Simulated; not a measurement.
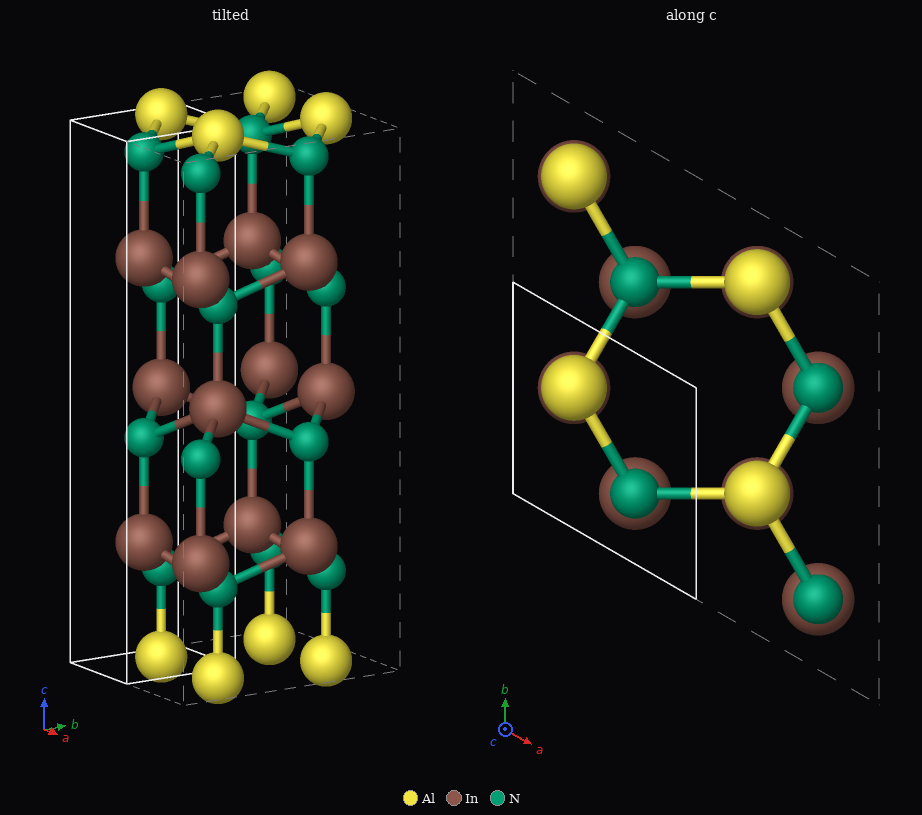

This ball-and-stick model is shown slightly off an axis and along the c axis. A 2×2×1 array of cells is drawn; the conventional unit cell has the solid edges.

AlIn3N4, space group P3m1 (No. 156), a = 3.43 Å, b = 3.43 Å, c = 11.21 Å, α = 90.00°, β = 90.00°, γ = 120.00°.

The numbers come from an electronic-structure code, difference of finished runs, DFT, HSE06, plane waves, PAW, using plane waves to 420 eV.

**How large a gap does the method give, if there is one?**

A semiconductor at this level, with a gap of 1.26 eV.

Origin of the cell: a structure type filled with these elements by a generator (whether the compound takes this form wasn't checked). Earlier steps of the study may have refined or changed the cell and positions. The program was used for an electronic-structure calculation on it.
